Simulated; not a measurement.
# TaN/BP/HfB2: conductance for both polarities, part 3 of 6

Both polarities of the barrier in TaN/BP/HfB2, relaxed and compared. The lower electrode is TaN rock salt(111), the upper one HfB2 AlB2(0001); the barrier is BP zinc blende(111) (whole bilayers). In the first transport cell, after relaxation, the nearest pair of electrode and barrier is Ta–P at 2.54 Å, along the normal, at the lower face and Hf–B at 2.43 Å, along the normal, at the upper one. All share a net of side 3.171 Å, which strains the lower electrode by +1.5 %, the upper one by +0.7 % and the barrier by -1.4 %, against typed lattice constants near PBE's. The first steps treat the bulk electrodes alone.

PBE DFT, plane waves, PAW files (the session's first sound run).

So far. Step 4 (Relaxation, box 39.1 Å, polarity P face on the lower …): The largest force component on a free atom ends at 0.022 eV/Å. The work functions of the outer faces are 5.86 and 6.01 eV.

### Step 5. T(E) of the junction, polarity P face on the lower electrode, gap between the electrodes 13.51 Å

This step: PBE DFT, plane waves, PAW files; ballistic transmission by layer matching between semi-infinite leads.

System of this step: TaN/BP/HfB2. The cell holds 45 atoms: 8 Ta, 7 N, 4 P, 18 B and 8 Hf. Cell: a = 3.171 Å, b = 3.171 Å, c = 69.314 Å, α = 90.0°, β = 90.0°, γ = 120.0°. Regions: left electrode, 15 atoms (8 Ta and 7 N); barrier, 8 atoms (4 P and 4 B); right electrode, 22 atoms (8 Hf and 14 B). Vacuum lies along c.

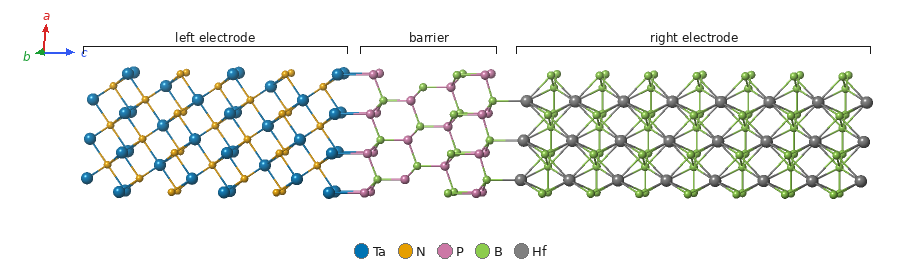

The cell of this step (tantalum blue, nitrogen orange, phosphorus pink, boron green, hafnium grey). 3×1×1 cells are drawn. Some periodic images of atoms are drawn too.

The relaxed core is set between ideal electrode layers (this cell holds 8 atomic planes between the electrodes; where that differs from the relaxed slab, whole periods were copied in or cut out without a new relaxation), which the solver continues as semi-infinite leads. A wide energy window on a coarse mesh (12×12) shows where the Fermi level lies against the barrier's bands; the projected density of states shows how far the metals' states reach in.

Contents of input.yaml:

```yaml
crystal:
  lattice:
    - [3.171, 0.0, 0.0]
    - [-1.5855, 2.7461665554, 0.0]
    - [0.0, 0.0, 69.3139002744]
  atoms:
    - { symbol: Ta, position: [0.33333333, 0.66666667, 0.1009898443] }
    - { symbol: "N", position: [0.66666667, 0.33333333, 0.119024294] }
    - { symbol: Ta, position: [0.0, 0.0, 0.1370587437] }
    - { symbol: "N", position: [0.33333333, 0.66666667, 0.1550931934] }
    - { symbol: Ta, position: [0.66666667, 0.33333333, 0.173127643] }
    - { symbol: "N", position: [0.0, 0.0, 0.1911620927] }
    - { symbol: Ta, position: [0.33333333, 0.66666667, 0.2091965424] }
    - { symbol: "N", position: [0.66666667, 0.33333333, 0.227230992] }
    - { symbol: Ta, position: [0.0, 0.0, 0.2452654417] }
    - { symbol: "N", position: [0.33333333, 0.66666667, 0.2632998914] }
    - { symbol: Ta, position: [0.66666667, 0.33333333, 0.281334341] }
    - { symbol: "N", position: [0.0, 0.0, 0.2993687907] }
    - { symbol: Ta, position: [0.33333333, 0.66666667, 0.3174032404] }
    - { symbol: "N", position: [0.66666667, 0.33333333, 0.33543769] }
    - { symbol: Ta, position: [0.0, 0.0, 0.3534709437] }
    - { symbol: P, position: [0.0, 0.0, 0.3901772303] }
    - { symbol: B, position: [0.33333333, 0.66666667, 0.4004508003] }
    - { symbol: P, position: [0.33333333, 0.66666667, 0.428841017] }
    - { symbol: B, position: [0.66666667, 0.33333333, 0.4384613964] }
    - { symbol: P, position: [0.66666667, 0.33333333, 0.4670409819] }
    - { symbol: B, position: [0.0, 0.0, 0.4762302975] }
    - { symbol: P, position: [0.0, 0.0, 0.5054283297] }
    - { symbol: B, position: [0.33333333, 0.66666667, 0.5132413121] }
    - { symbol: Hf, position: [0.33333333, 0.66666667, 0.5483160105] }
    - { symbol: B, position: [0.66666667, 0.33333333, 0.5733305989] }
    - { symbol: B, position: [0.0, 0.0, 0.5733305989] }
    - { symbol: Hf, position: [0.33333333, 0.66666667, 0.5983828725] }
    - { symbol: B, position: [0.66666667, 0.33333333, 0.6234351461] }
    - { symbol: B, position: [0.0, 0.0, 0.6234351461] }
    - { symbol: Hf, position: [0.33333333, 0.66666667, 0.6484874197] }
    - { symbol: B, position: [0.66666667, 0.33333333, 0.6735396933] }
    - { symbol: B, position: [0.0, 0.0, 0.6735396933] }
    - { symbol: Hf, position: [0.33333333, 0.66666667, 0.6985919669] }
    - { symbol: B, position: [0.66666667, 0.33333333, 0.7236442405] }
    - { symbol: B, position: [0.0, 0.0, 0.7236442405] }
    - { symbol: Hf, position: [0.33333333, 0.66666667, 0.7486965141] }
    - { symbol: B, position: [0.66666667, 0.33333333, 0.7737487877] }
    - { symbol: B, position: [0.0, 0.0, 0.7737487877] }
    - { symbol: Hf, position: [0.33333333, 0.66666667, 0.7988010613] }
    - { symbol: B, position: [0.66666667, 0.33333333, 0.8238533349] }
    - { symbol: B, position: [0.0, 0.0, 0.8238533349] }
    - { symbol: Hf, position: [0.33333333, 0.66666667, 0.8489056085] }
    - { symbol: B, position: [0.66666667, 0.33333333, 0.8739578821] }
    - { symbol: B, position: [0.0, 0.0, 0.8739578821] }
    - { symbol: Hf, position: [0.33333333, 0.66666667, 0.8990101557] }
kpoints:
  mp_grid: { grid: [12, 12, 1] }
scf:
  occupations: { method: fermi_dirac, width: 0.1 }
  max_iter: 150
hamiltonian:
  xc: pbe
output:
  transmission:
    kmesh: [12, 12]
    e_range: [-2, 3]
    de: 0.1
    leads: [[6, 8], [33, 36]]
  dos: { projected: true, e_range: [-6, 5], de: 0.05 }
  write_potential: true
  write_density: true
  volumetric_format: npy
  elf: true
```

Started as:

```console
> dft run input.yaml --threads 4 --pin off --max-ram 12288MiB --backend cpu --events-out ev --progress --plain --runs-dir out
```

Numbers of over 12 decimals in the logs are rounded to 6 here.

The log of the run:

```text
[...]
Crystal: 45 atoms, lattice volume = 603.592 Å³
Basis set: ecut = 420 eV, 11787 PW (Γ)
Bands: 256, of which v1, the nominal top of the filled ones, is band 211 counted from 1 (210 counted from 0)
Symmetry: 6 space group operations
[...]
k-points: 19 of 144 (time reversal used)
[...]
SCF iter   1: F=—  HF=-213778.712862 eV  |F-HF|=—  |Δ(HF+E_count)|=         —  Δρ=8.68e-3  dr2=6.57e1  ethr=1.77e-3  ⟨swp⟩=8.4  Hψ=24627  notcnv=0  defer=68
[...]
SCF iter  11: F=-213778.115060 eV  HF=-213778.115060 eV  |F-HF|=7.68e-8  |Δ(HF+E_count)|=   1.69e-9  Δρ=1.56e-6  dr2=9.68e-8  ethr=2.38e-11  ⟨swp⟩=16.4  Hψ=18976  notcnv=0
SCF 1 converged in 11 iterations: F = -213778.115060 eV  dr2 = 9.68e-8
[...]
transmission: 111 of 1102 steps passed
transmission: 223 of 1102 steps passed
[...]
transmission: 1102 of 1102 steps passed
WARN: The output density's exchange-correlation potential varies sharply where the density is thin. Do not read a vacuum level from v_tot or v_xc, or from such a field of the output density. On a cell that repeats whose density bears no net charge and no dipole along the vacuum's axis use v_es (v_loc + v_h of the components); under efield.dipole_correction with no amplitude use v_es + v_field, which holds any externa [...]
SCF converged after 11 iterations
Free energy (F): -213778.115060 eV
[...]
Internal energy: -213777.692988 eV  (E = F + TS)
E sigma→0 (E₀):  -213777.904024 eV
Entropy (-TS):   -0.422072 eV (-9.379 meV/atom)
Fermi energy:    14.275900 eV
[...]
--- Band table (eV; the first three rows and the last of 19) ---
  k-point 0: bands = [... 207 lower, 13.9247, 14.1403, 14.3414, 14.4271, 14.4271, 14.5196, 14.5196, 14.5368, ... 41 higher]
  k-point 1: bands = [... 207 lower, 13.9638, 14.0242, 14.1522, 14.2709, 14.3587, 14.3891, 14.4613, 14.5729, ... 41 higher]
  k-point 2: bands = [... 207 lower, 13.7934, 13.7974, 13.8606, 13.8852, 14.0840, 14.1109, 14.2511, 14.3576, ... 41 higher]
  k-point 18: bands = [... 207 lower, 13.9476, 13.9559, 14.2455, 14.4392, 14.4580, 14.4580, 14.6003, 14.6317, ... 41 higher]
--- Transmission ---
  basis      : 85 plane waves across, 58 finite elements along
  points     : 19, standing for a mesh of 12 x 12
  energies   : 51 from -2.000000 to 3.000000 eV about the Fermi level, 0.100000 eV apart; the leads are filled to 0.000000 eV, and channels, transmission and decay are at 0.000000 eV
  crystal 0  : Ta1N1, at the sites [6, 8], period 2.5001 Å, over 18.75 Å; its Hamiltonian steps by up to 43.8 meV: too much for a lead, lay more layers or, if its atoms are ordered, name the step of that order
    offset         : up to 0.0000 Å between an atom of the period and one for which it stands
    channels       : 1.875000e0 a spin
    conductance    : none, the energies end too early or step too widely for 300 K: set another output.transmission.e_range or a lower de, or, where they end at an eighth of basis.ecutwfc, a higher one
  crystal 1  : Hf1B2, at the sites [33, 36], period 3.4729 Å, over 25.47 Å; its Hamiltonian steps by up to 33.4 meV: too much for a lead, lay more layers or, if its atoms are ordered, name the step of that order
[...]
channels       : 3.402778e-1 a spin
[...]
slowest decay  : 0.0882 /Å at (0.2500, 0.1667)
  junction   : crystal 0 to crystal 1, 16.89 to 46.86 Å
    transmission   : 3.388023e-3 a spin
[...]
```

It took 5.6 min on 4 threads of Arm Neoverse V1, shared host; peak memory 5.2 GiB.

This run has no spin polarisation although its electron count is odd.

This step gave:

```yaml
free_energy: -213778.1151 eV
fermi_energy: 14.28 eV
level_to_which_the_leads_are_filled: 0 eV from the Fermi level
transmission_at_the_fermi_level_a_spin_zone_mean: 0.003388
channels_of_the_lower_lead: 1.875
channels_of_the_upper_lead: 0.3403
potential_step_in_the_lower_lead: 43.8 meV
potential_step_in_the_upper_lead: 33.4 meV
```

One spin. Transmission, zone mean against energy, zero at the Fermi level:

```
energy (eV)  transmission, zone mean
    -2.0000                   0.0312
    -1.8000                    0.122
    -1.5000                   0.0453
    -1.4000                   0.0772
    -1.3000                   0.0475
    -1.0000                   0.0419
    -0.8000                   0.0118
    -0.5000                  0.00337
    -0.3000                  0.00487
     0.0000                  0.00339
     0.2000                   0.0175
     0.5000                   0.0116
     0.7000                  0.00489
     1.0000                  0.00494
     1.2000                  0.00159
     1.5000                  0.00191
     1.7000                  0.00250
     2.0000                  0.00715
     2.2000                   0.0108
     2.3000                   0.0432
     2.5000                   0.0129
     2.7000                    0.124
     2.9000                    0.103
     3.0000                   0.0887
```

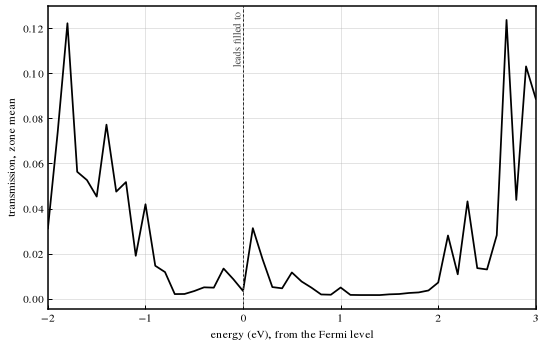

Transmission, zone mean, plotted against energy.

One spin. Table of open channels, zone mean by energy, zero at the Fermi level:

```
energy (eV)  lower lead  upper lead
    -2.0000        1.16       0.896
    -1.8000        1.24       0.729
    -1.5000        1.33       0.521
    -1.3000        1.42       0.646
    -1.0000        1.54       0.632
    -0.8000        1.71       0.465
    -0.5000        1.71       0.215
    -0.3000        1.92       0.257
     0.0000        1.88       0.340
     0.2000        1.97       0.354
     0.5000        1.89       0.604
     0.7000        2.22       0.688
     1.0000        2.51        1.08
     1.2000        2.64        1.12
     1.5000        3.12        1.58
     1.7000        3.23        1.73
     2.0000        3.60        1.69
     2.2000        3.48        1.83
     2.5000        2.71        1.70
     2.7000        2.42        1.85
     3.0000        2.58        2.01
```

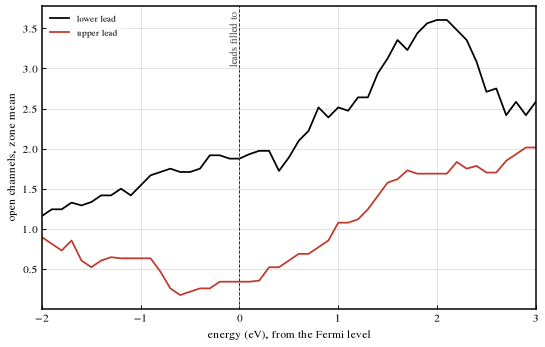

Open channels, zone mean, plotted against energy.

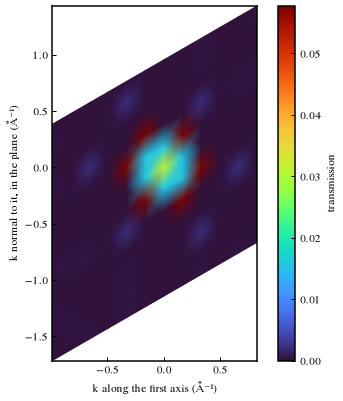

Transmission over k1 and k2. At 0.0000 eV from the Fermi level.

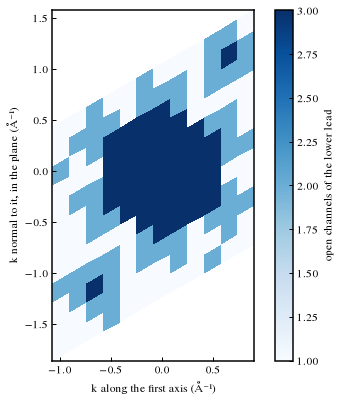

Open channels of the lower lead over k1 and k2. At 0.0000 eV from the Fermi level.

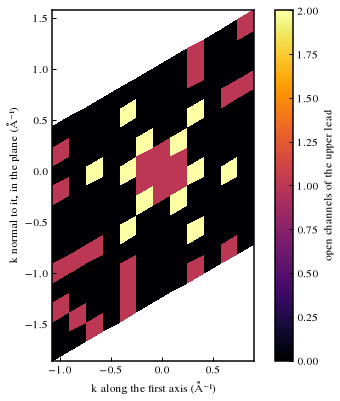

Open channels of the upper lead over k1 and k2. At 0.0000 eV from the Fermi level.

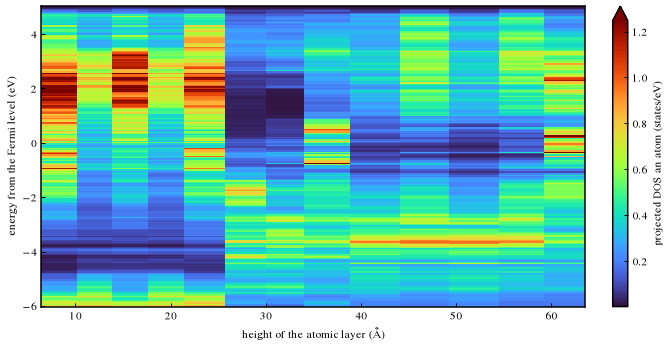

Projected DOS an atom over height of the atomic layer and energy from the Fermi level. Layers: Ta N Ta N Ta N Ta N Ta N Ta N Ta N Ta P B P B P B P B Hf B2 Hf B2 Hf B2 Hf B2 Hf B2 Hf B2 Hf B2 Hf; projections on atoms miss part of the total, and the computed bands can run out at the top of the range; a column is the mean of 3 neighbouring layers, the last of those left over.

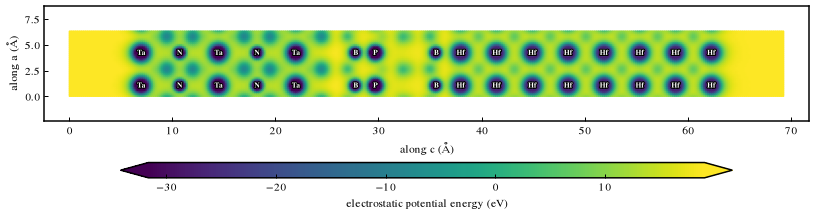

Electrostatic potential energy in the ca plane at fractional y = 0.667, with atoms of Ta and N and B and P and Hf within 0.2 Å of it. With pseudopotentials it is smooth inside the atoms' cores, unlike the true potential.

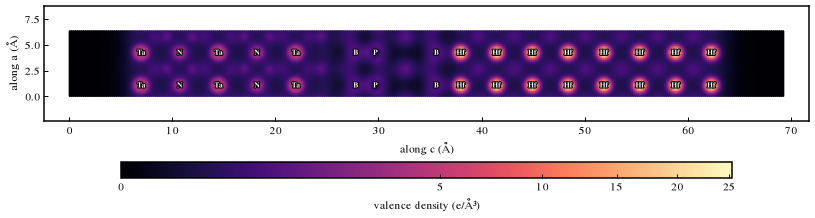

Valence density in the ca plane at fractional y = 0.667, with atoms of Ta and N and B and P and Hf within 0.2 Å of it. It is the smooth field of the valence electrons, not physical close to the nuclei. The colour scale is stretched toward low values.

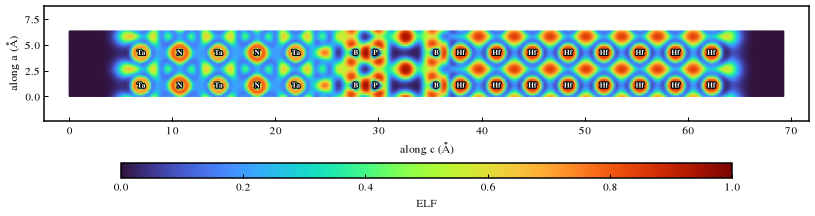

ELF in the ca plane at fractional y = 0.667, with atoms of Ta and N and B and P and Hf within 0.2 Å of it. It is the smooth field of the valence electrons, not physical close to the nuclei.

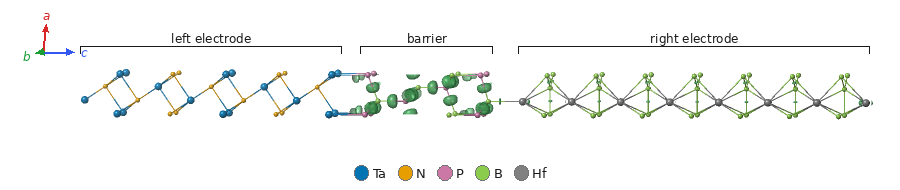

Surface of ELF = 0.85.

At the Fermi level the transmission is 0.0034, as a zone mean for one spin on this coarse mesh. At the Fermi level the layers of this cell's barrier hold from 0.077 to 0.28 states an eV and atom: none is empty there, through tails of the electrodes' states or through bands of its own. In the worse lead the potential repeats within 44 meV, which the program flags as too much for a lead, so G carries that doubt.

### Step 6. Conductance on a fine mesh, polarity P face on the lower electrode, gap between the electrodes 13.51 Å

The conductance needs T(E) within ten thermal energies of the Fermi level, on steps under 1.5 kT, and a finer mesh (30×30), since the current can rest on few wavevectors.

input.yaml, as its differences from that of step 5:

```diff
@@ -60,10 +60,5 @@
   transmission:
-    kmesh: [12, 12]
-    e_range: [-2, 3]
-    de: 0.1
+    kmesh: [30, 30]
+    e_range: [-0.26, 0.27]
+    de: 0.0375
     leads: [[6, 8], [33, 36]]
-  dos: { projected: true, e_range: [-6, 5], de: 0.05 }
-  write_potential: true
-  write_density: true
-  volumetric_format: npy
-  elf: true
```

The log of the run:

```text
[...]
Crystal: 45 atoms, lattice volume = 603.592 Å³
Basis set: ecut = 420 eV, 11787 PW (Γ)
Bands: 256, of which v1, the nominal top of the filled ones, is band 211 counted from 1 (210 counted from 0)
Symmetry: 6 space group operations
[...]
k-points: 19 of 144 (time reversal used)
[...]
SCF iter   1: F=—  HF=-213778.712862 eV  |F-HF|=—  |Δ(HF+E_count)|=         —  Δρ=8.68e-3  dr2=6.57e1  ethr=1.77e-3  ⟨swp⟩=8.4  Hψ=24627  notcnv=0  defer=68
[...]
SCF iter  11: F=-213778.115060 eV  HF=-213778.115060 eV  |F-HF|=7.68e-8  |Δ(HF+E_count)|=   1.69e-9  Δρ=1.56e-6  dr2=9.68e-8  ethr=2.38e-11  ⟨swp⟩=16.4  Hψ=18976  notcnv=0
SCF 1 converged in 11 iterations: F = -213778.115060 eV  dr2 = 9.68e-8
[...]
transmission: 477 of 4732 steps passed
transmission: 949 of 4732 steps passed
[...]
transmission: 4732 of 4732 steps passed
SCF converged after 11 iterations
Free energy (F): -213778.115060 eV
[...]
Internal energy: -213777.692988 eV  (E = F + TS)
E sigma→0 (E₀):  -213777.904024 eV
Entropy (-TS):   -0.422072 eV (-9.379 meV/atom)
Fermi energy:    14.275900 eV
[...]
--- Band table (eV; the first three rows and the last of 19) ---
  k-point 0: bands = [... 207 lower, 13.9247, 14.1403, 14.3414, 14.4271, 14.4271, 14.5196, 14.5196, 14.5368, ... 41 higher]
  k-point 1: bands = [... 207 lower, 13.9638, 14.0242, 14.1522, 14.2709, 14.3587, 14.3891, 14.4613, 14.5729, ... 41 higher]
  k-point 2: bands = [... 207 lower, 13.7934, 13.7974, 13.8606, 13.8852, 14.0840, 14.1109, 14.2511, 14.3576, ... 41 higher]
  k-point 18: bands = [... 207 lower, 13.9476, 13.9559, 14.2455, 14.4392, 14.4580, 14.4580, 14.6003, 14.6317, ... 41 higher]
--- Transmission ---
  basis      : 85 plane waves across, 52 finite elements along
  points     : 91, standing for a mesh of 30 x 30
  filling    : by the input's occupations and mesh, since the crystals that have channels conduct as metals do. If one of these is a semiconductor, that mesh has misplaced its level
[...]
filled         : 9.4 meV over the level at which it is neutral
    channels       : 1.846667e0 a spin
    conductance    : 1.6415e15 S/m² at 300 K; may be off by some 0.0 % by where its bands' edges are placed, 2.7 % from the k-mesh, 0.0 % from the distance to neutral
[...]
filled         : 45.4 meV under the level at which it is neutral
    channels       : 3.144444e-1 a spin
[...]
slowest decay  : 0.0244 /Å at (0.4000, 0.1333)
  junction   : crystal 0 to crystal 1, 16.89 to 46.86 Å
    transmission   : 9.385305e-3 a spin
    conductance    : 9.0461e12 S/m² at 300 K (1.4306e13 on every other point, 9.4814e12 on every other energy)
    error estimate : 4.8 % from the energy spacing and 0.1 % from band edges of the leads and from resonances (wavevectors taken as independent; lower de), 78.0 % from the k-mesh, 99.6 % from the steps of its leads' Hamiltonians or their offsets (lay more layers), 13.8 % from the distance to neutral
    resistance     : 1.0847e-1 Ω µm² beyond half of each lead's own
```

Wall time 5.6 min (4 threads); peak memory 4.4 GiB.

This step gave:

```
transmission at the Fermi level (a spin, zone mean) : 0.009385
channels of the lower lead                          : 1.847
channels of the upper lead                          : 0.3144
ballistic conductance of the lower lead             : 1.64e15 S/m²
ballistic conductance of the upper lead             : 2.83e14 S/m²
junction conductance                                : 9.05e12 S/m²
error estimates by source, in the log's order       : 4.8, 0.1, 78, 99.6, 13.8 %
resistance-area product beyond the leads            : 0.1085 Ω um²
```

One spin. Transmission, zone mean against energy, zero at the Fermi level:

```
energy (eV)  transmission, zone mean
     -0.260                  0.00279
     -0.223                  0.00342
     -0.185                  0.00424
     -0.147                  0.00793
     -0.110                  0.00749
     -0.072                   0.0105
     -0.035                   0.0107
      0.003                  0.00939
      0.040                  0.00979
      0.077                   0.0128
      0.115                   0.0182
      0.152                   0.0222
      0.190                   0.0204
      0.228                   0.0144
      0.265                  0.00915
```

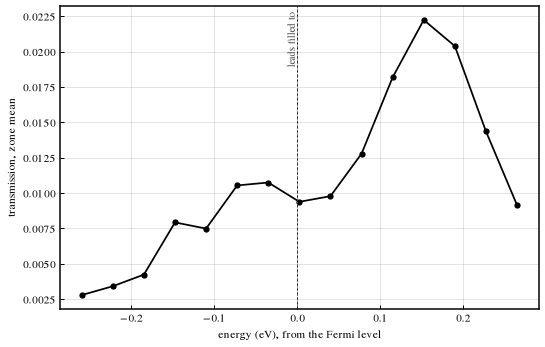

Transmission, zone mean, plotted against energy.

One spin. The open channels, zone mean by energy, zero at the Fermi level:

```
energy (eV)  lower lead  upper lead
     -0.260        1.87       0.194
     -0.223        1.87       0.201
     -0.185        1.83       0.241
     -0.147        1.79       0.268
     -0.110        1.81       0.308
     -0.072        1.86       0.341
     -0.035        1.87       0.314
      0.003        1.85       0.314
      0.040        1.85       0.328
      0.077        1.81       0.354
      0.115        1.86       0.408
      0.152        1.96       0.414
      0.190        1.93       0.403
      0.228        1.88        0.43
      0.265        1.90       0.497
```

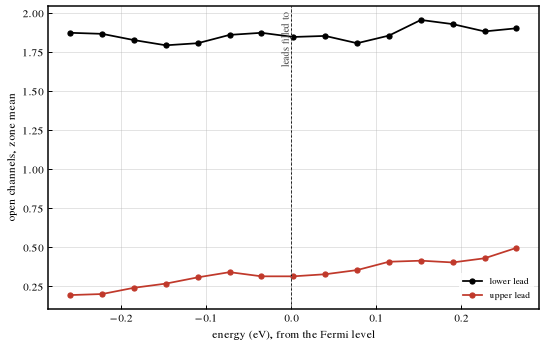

Open channels, zone mean against energy.

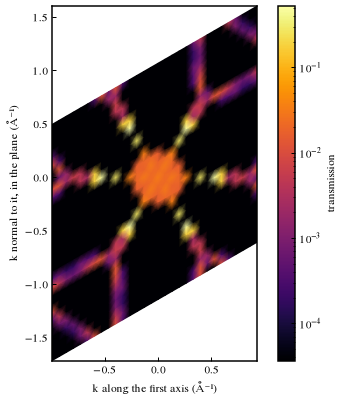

Transmission over k1 and k2. At 0.0025 eV from the Fermi level; zeros and values more than six decades under the largest are shown at that floor.

G = 9.0e12 S/m² (1/G = 0.111 Ω µm²). The largest error estimate is 100 %, from the leads' potential steps. In the worse lead the potential repeats within 44 meV, which the program flags as too much for a lead, so G carries that doubt. By hand, Landauer's formula with T at one energy: G = (e²/h) ΣT / A = 3.874e-5 S × 0.0188 / 8.708 Å² = 8.4e12 S/m², with T summed over both spins. The printed value averages T over the Fermi window and is 1.1 times this.

(Part 3 of 6 ends here.)

[Logs are printed without paths, hosts, clocks, repeated set-up lines and the standing remarks that a program may print on its own settings, such as how far it seeks lower states.]

[Hosts, paths, dates, database ids (printed as entryN), source tags and the programs' standing remarks are cut or masked in the printed files.]
